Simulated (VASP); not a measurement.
System: zincblende MnAs, space group F-43m, 2 atoms in the primitive cell.

```
Mn As
1.0
     0.00000    2.83118    2.83118
     2.83118    0.00000    2.83118
     2.83118    2.83118    0.00000
Mn As
1 1
Direct
  0.00000 0.00000 0.00000
  0.25000 0.25000 0.25000
```

VASP; PBE, VASP PAW PBE potentials, release 64 (Mn_pv, As), collinear spin, ferromagnetic start, no spin-orbit coupling, 12×12×12 k mesh, 520 eV cutoff, Gaussian smearing of 0.03 eV.

What does the calculation give for the electronic structure?

It is a metal. The density of states at the Fermi level is about 1.5 per eV and cell (mean within 0.25 eV), or 0.76 per atom. At the Fermi level spin up gives about 0.76 and spin down about 0.75 states per eV, a polarisation (up − down)/(up + down) of about 0.0. The two spin channels differ: the cell has a net moment of 3.7 μB, with spin up in the majority.

The run ends ferromagnetic, with 3.71 μB a cell. Spin-orbit coupling is left out, which matters for As. The magnetic state is the one that this start led to; another may lie lower. The cell was built by a generator and needn't be a form met in nature.

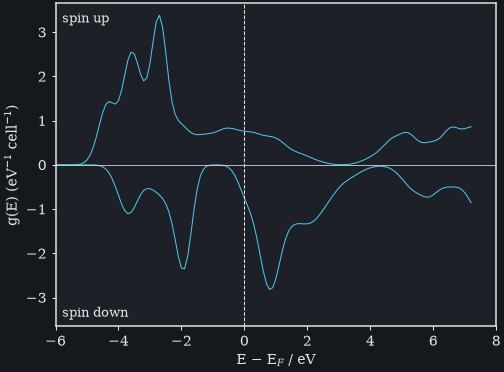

Density of states. Energies are counted from the Fermi level. Spin-down states are drawn negative. The DOS curve is built from the levels of the k mesh with Gaussians 0.55 eV wide, which also blur the band edges; ripples of that width can come from the mesh.

Cost: the PBE band structure behind this (2 atoms in its input) took 95 s (wall time) on one MPI rank of Intel Xeon 6975P-C (Granite Rapids). Launch command: `mpirun -np 1 vasp_std > vasp.out`. The host was shared with other jobs.
